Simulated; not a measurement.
System: La₂O₃.

Method: relaxed lattice of one prototype by several density functionals, zero stress, symmetry kept, spin-unpolarised plane waves.

prototype A-type host; atoms in cell 5; periodic directions 3.

What does the calculation give for the volume per atom by functional? The cases: r2SCAN; PBEsol; PBE.

PBEsol gives 15.964 Å³, r2SCAN 16.431 Å³ and PBE 16.640 Å³. The lattice constant a, in Å, is 3.935 for r2SCAN, 3.906 for PBEsol and 3.940 for PBE. The lattice constant c, in Å, is 6.126 for r2SCAN, 6.041 for PBEsol and 6.187 for PBE.

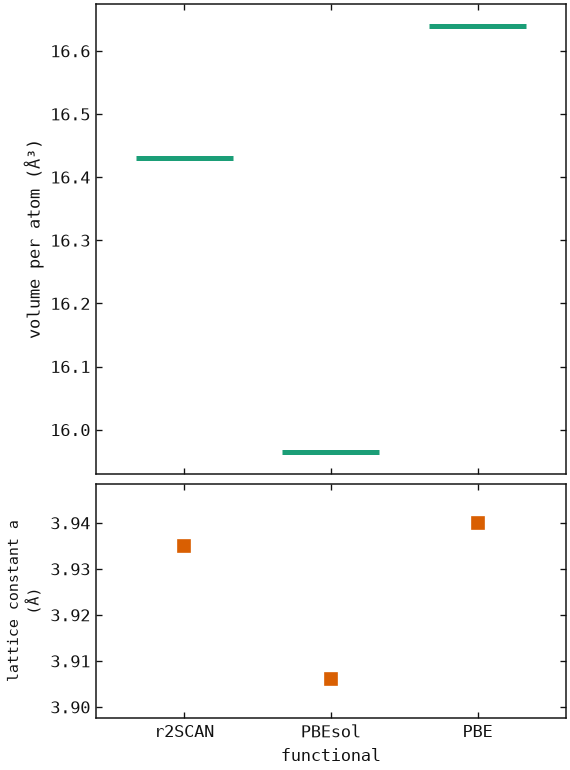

Cost: 3 timed runs behind this (inputs of 5 atoms) needed 10 to 26 s of wall time each, on 2 threads of AMD EPYC 7R13 (Zen 3). The machines were shared with other jobs. The program was a development build.
